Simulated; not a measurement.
System: TePb.

```
Pb Te
1.0
     3.26784   -3.26784    0.00000
     3.26784    3.26784    0.00000
     0.00000    0.00000    6.66639
Pb Te
2 2
Cartesian
  0.0000 0.0000 0.0000
  3.2678 0.0000 3.3332
  3.2678 0.0000 0.0000
  0.0000 0.0000 3.3332
```

Space group I4/mmm; started from the rocksalt prototype, which need not be the ambient phase; changed on purpose from its base cell (uniaxial z strain +2.0%).

Method: DFT, r2SCAN with spin-orbit coupling, plane waves, PAW.

What will maps of the valence pseudo-density and electron localisation function show?

Answer. Te–Pb (3.27 Å): the density is about 0.19 e/Å³ at the midpoint; the ELF peaks at about 0.65 in the valence shell of Te, 1.3 Å from its nucleus, and drops to about 0.25 between the two atoms.

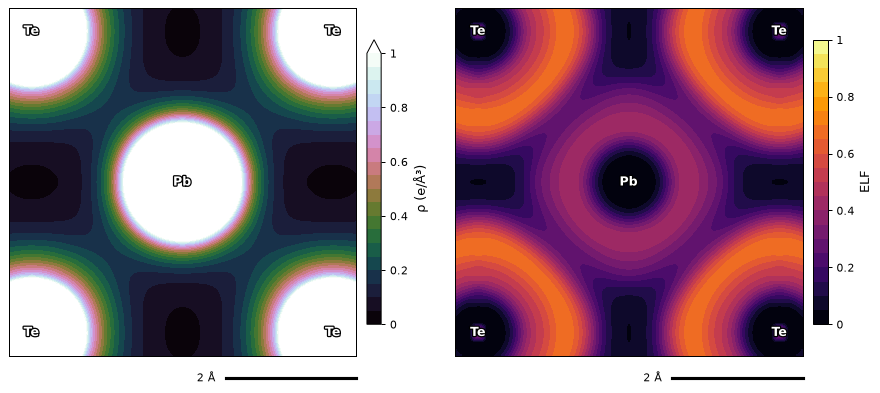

Computed valence pseudo-density and electron localisation function on the (001) plane of the conventional cell, in this order. 

In a PAW calculation such maps are meaningful between the atoms, not at the nuclei.

Time and hardware: the run behind this (2 atoms in its input) took 20 s (wall time) on one NVIDIA H100 GPU, with 2 threads of AMD EPYC 7R13 (Zen 3). The host was shared with other jobs. The program was a development build.
